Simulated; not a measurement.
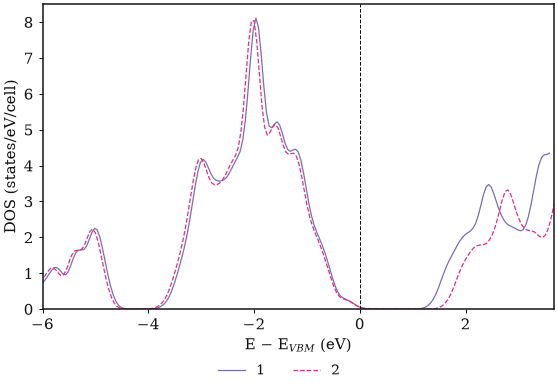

Total densities of states of YTlS2, space group R-3m, 4 atoms in the cell, uniaxial (z) strain +5.2%, by two methods on the same cell. The curves are built from the levels of the k mesh with Gaussians 0.3 eV wide, which also blur the band edges. Each is counted from its own valence-band top.

> Which curve is which? The methods: r2SCAN, PBE.

1 is PBE; 2 is r2SCAN. PBE gives a gap of 1.40 eV and r2SCAN gives a gap of 1.66 eV.

Settings. PBE: DFT, PBE, plane waves, PAW, no spin polarisation, 8×8×8 k mesh, 420 eV cutoff, Fermi-Dirac smearing of 0.02 eV. r2SCAN: DFT, r2SCAN, plane waves, PAW, no spin polarisation, 8×8×8 k mesh, 500 eV cutoff.

Spin-orbit coupling is left out, which matters for Tl.

Time and hardware: of two timed runs behind this (inputs of 4 atoms), the shorter took 5.3 s of wall time and the longer 13 s, on 4 threads of Arm Neoverse N1. The hosts were shared with other jobs. The program was a development build.
